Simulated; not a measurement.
```xyz
4
Lattice="4.3841 0.0000 0.0000 -2.1921 3.7968 0.0000 0.0000 0.0000 7.1474" Properties=species:S:1:pos:R:3 pbc="T T T"
Cd    0.0000    2.5312    7.1440
Cd    2.1921    1.2656    3.5703
Se    0.0000    2.5312    2.6837
Se    2.1921    1.2656    6.2574
```

Space group P6₃mc; started from the wurtzite prototype, which need not be the ambient phase; changed on purpose from its base cell (hydrostatic strain +1.0%).

Computed with an electronic-structure code, DFT, r2SCAN with spin-orbit coupling, plane waves, PAW.

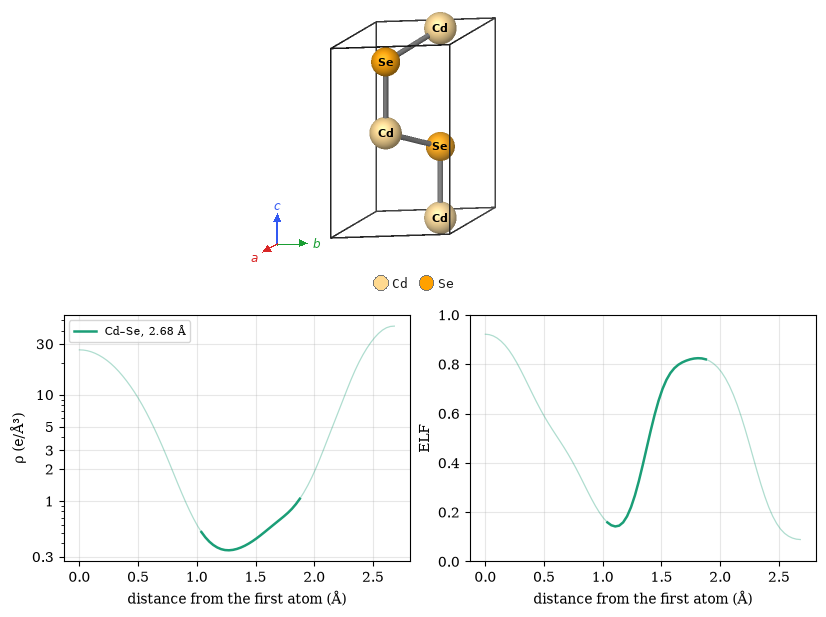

CdSe. Valence charge density (pseudo) and electron localisation function along straight lines between neighbouring atoms. Thin, pale parts lie inside the atomic spheres. The structure is drawn too.

In a PAW calculation such maps are meaningful between the atoms, not at the nuclei.

Q: What can be read from the curves?

A: Cd–Se (2.68 Å): ρ at the midpoint is about 0.36 e/Å³; the ELF is about 0.40 at the midpoint and 0.15 at its lowest between the atoms.

Cost: the run behind this (4 atoms in its input) needed 15 s (wall time) on one NVIDIA H100 GPU, with 2 threads of AMD EPYC 7R13 (Zen 3). The host was shared, and the program was a development build.
